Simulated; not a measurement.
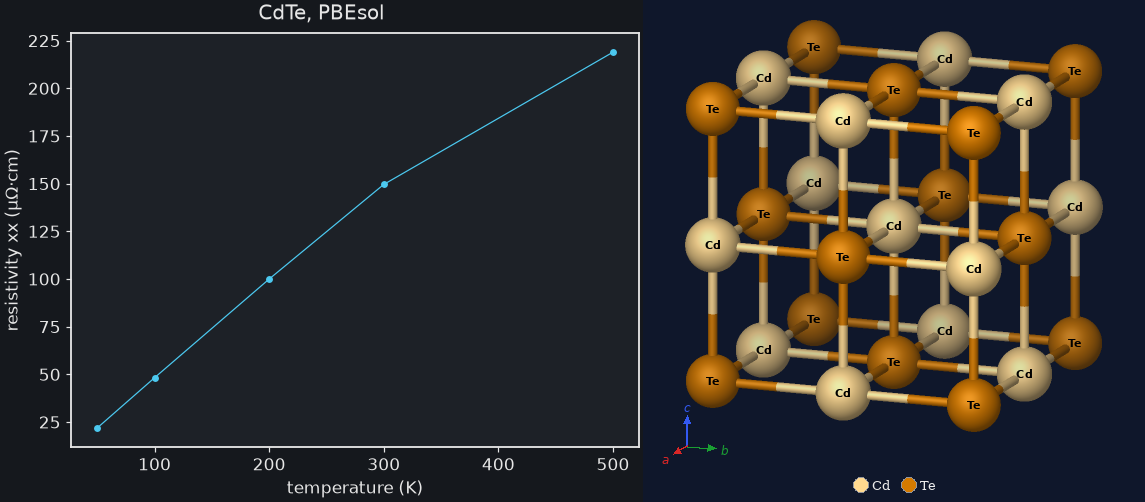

The plot gives the computed resistivity xx against temperature for CdTe, space group Fm-3m (No. 225) (cell built by us, not taken from a database). The conventional cell is drawn beside the plot.

The given structure:
```
CELL_PARAMETERS angstrom
0.00000 2.99990 2.99990
2.99990 0.00000 2.99990
2.99990 2.99990 0.00000
ATOMIC_POSITIONS crystal
Cd 0.50000 0.50000 0.50000
Te 0.00000 0.00000 0.00000
```

Computed with an electronic-structure code: plane-wave density functional theory, PAW datasets, Methfessel-Paxton smearing 0.2 eV: resistivity and Hall coefficient from the Boltzmann equation with scattering by harmonic phonons alone, displaced supercell. Level: PBEsol, no spin polarisation.

- PAW set: soft_2
- wave cutoff: 420 eV
- k mesh: 10×10×10
- supercell: (2, 2, 2)
- fine mesh: 20×20×20

The resistivity zz equals the resistivity xx.

Read off the course of the resistivity xx.

It rises from 22 μΩ·cm at temperature 50 K to 219 μΩ·cm at 500 K.

What does the calculation give for the transport lambda xx?

4.34.

Limits of the calculation: no spin-orbit coupling, which matters for these elements; not converged in the fine mesh; small supercell, couplings not converged in it.

The PBEsol phonon run behind this took 84 s of wall time on 8 threads of Arm Neoverse V1, with a peak memory of 3.5 GiB. Launch command: `dft run input.yaml --threads 8 --pin off --max-ram 15360MiB --backend cpu --events-out ev --progress --plain --runs-dir out`. The host was shared with other jobs. The program was a development build.
